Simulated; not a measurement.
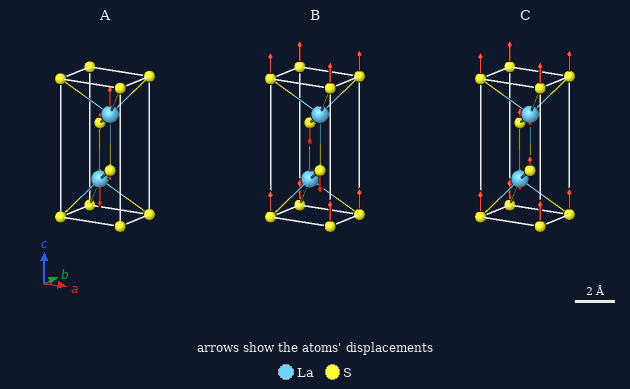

Three optical modes of solid La₂S₃ (a generated structure) at the zone centre, in no order. The red arrows are the displacements of the atoms (eigenvector over the root of the mass), of arbitrary overall length and sign. The picture is a ball-and-stick view of the cell of the calculation, seen slightly off an axis.

These are results of an electronic-structure code, DFT PBE, scalar-relativistic, plane waves, PAW, not measurements. Settings: plane-wave cutoff 420 eV; k-point mesh 6 × 6 × 4; occupations fixed; no spin polarisation.

Frequencies are those without the non-analytic (LO–TO) term.

> Rank the modes by frequency, softest first.

A (127 cm⁻¹), C (147 cm⁻¹), B (234 cm⁻¹). A, A₁g: The S (1a) atoms stay at rest; all motion is along c; atoms of one kind move against one another, with no net shift of any sublattice; it stretches the La–S bonds (2.92 Å); the kinetic energy is shared as La 98 %, S 2 %. C, A₂u: The S (1a) and S (2d) sublattices move against the La sublattice, along c; the kinetic energy is shared as S 77 %, La 23 %. B, A₂u: The S (1a) and La sublattices move against the S (2d) sublattice, along c; it stretches the La–S bonds (2.92 Å); the kinetic energy is shared as S 98 %, La 2 %.

Cost: the PBE phonon run behind this took 6.2 min on one thread of Arm Neoverse V2, with a peak memory of 1.1 GiB. Command: `dft run input.yaml --threads 1 --pin off --max-ram 2560MiB --backend cpu --events-out ev --progress --plain --runs-dir out`. The host was shared, and the program was a development build.
